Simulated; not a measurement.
System: Zn, space group Im-3m (No. 229).

The given structure:
```
Zn
1.0
    -1.63201    1.63201    1.63201
     1.63201   -1.63201    1.63201
     1.63201    1.63201   -1.63201
Zn
1
Cartesian
  0.0000 0.0000 0.0000
```

Computed with an electronic-structure code: plane-wave DFT, scalar-relativistic PAW made under PBE with cores redone for the functional, no dispersion; the given relaxed cell is scaled uniformly, energy at zero smearing counts from the unscaled cell, pressure at the given Fermi-Dirac smearing is positive in compression. Level: BLYP, no spin polarisation.

wave cutoff 420 eV; smearing width 0.1 eV; k mesh 15×15×15.

V(given) is 17.39 Å³/atom.

What does the calculation give for the energy change per atom and pressure against V/V(given)? The V/V(given) takes the values 0.88, 0.92, 0.96, 1.00, 1.04, 1.08, 1.12.

A third-order Birch–Murnaghan fit gives V0 = 17.42 Å³/atom, B0 = 31.9 GPa. The energy change per atom is 36.27 meV at V/V(given) 0.88 and 17.74 meV at 1.12; the lowest computed point is at V/V(given) 1.00 (0.00 meV). The pressure falls from 6.58 GPa at V/V(given) 0.88 to −2.45 GPa at 1.12, and changes sign near 1.00.

| V/V(given) | energy change per atom (meV) | pressure (GPa) |
| --- | --- | --- |
| 0.88 | 36.27 | 6.58 |
| 0.92 | 14.57 | 3.72 |
| 0.96 | 3.42 | 1.62 |
| 1.00 | 0.00 | 0.07 |
| 1.04 | 2.23 | −1.06 |
| 1.08 | 8.53 | −1.87 |
| 1.12 | 17.74 | −2.45 |

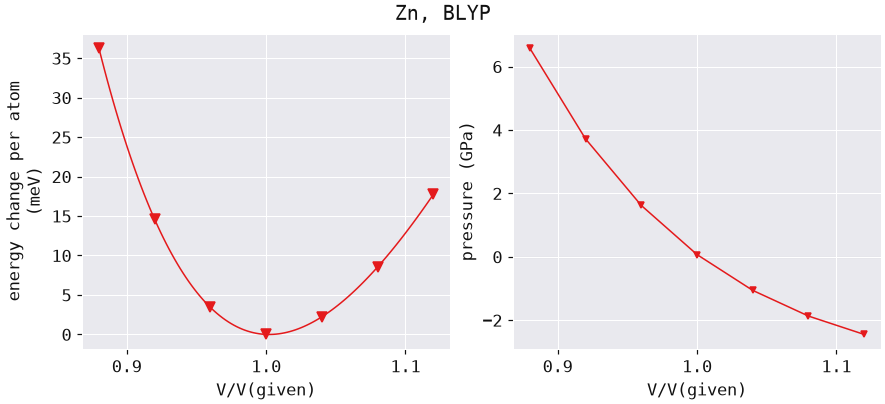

Timing: 7 timed runs behind this (BLYP equation of state) needed 0.98 to 1.8 s of wall time each (median 1.2 s), on 2 threads of Intel Xeon Platinum 8375C (Ice Lake). The hosts were shared, and the program was a development build.
